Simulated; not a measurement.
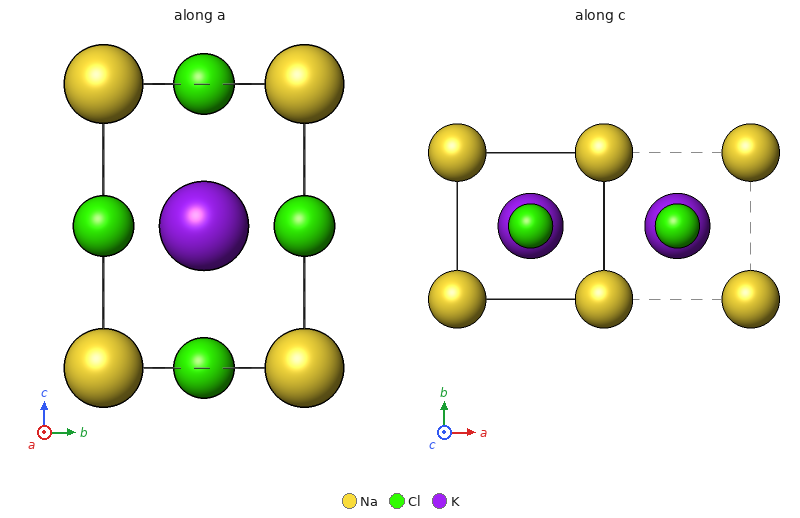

Spheres-only representation of a periodic structure, projected along the a axis and along the c axis. One conventional unit cell is drawn solid; the view covers 2×1×1 cells.

KNaCl2, space group P4/mmm (No. 123), a = 4.25 Å, b = 4.25 Å, c = 6.01 Å, α = 90.00°, β = 90.00°, γ = 90.00°.

Method: difference of finished runs, DFT, PBE0, plane waves, PAW; 420 eV cutoff.

Question: Predict the gap.

Answer: An insulator at this level, with a gap of 6.84 eV.

Provenance: a structure type filled with these elements by a generator (whether the compound takes this form wasn't checked). Earlier steps of the study may have refined or changed the cell and positions. The program was used for an electronic-structure calculation on it.
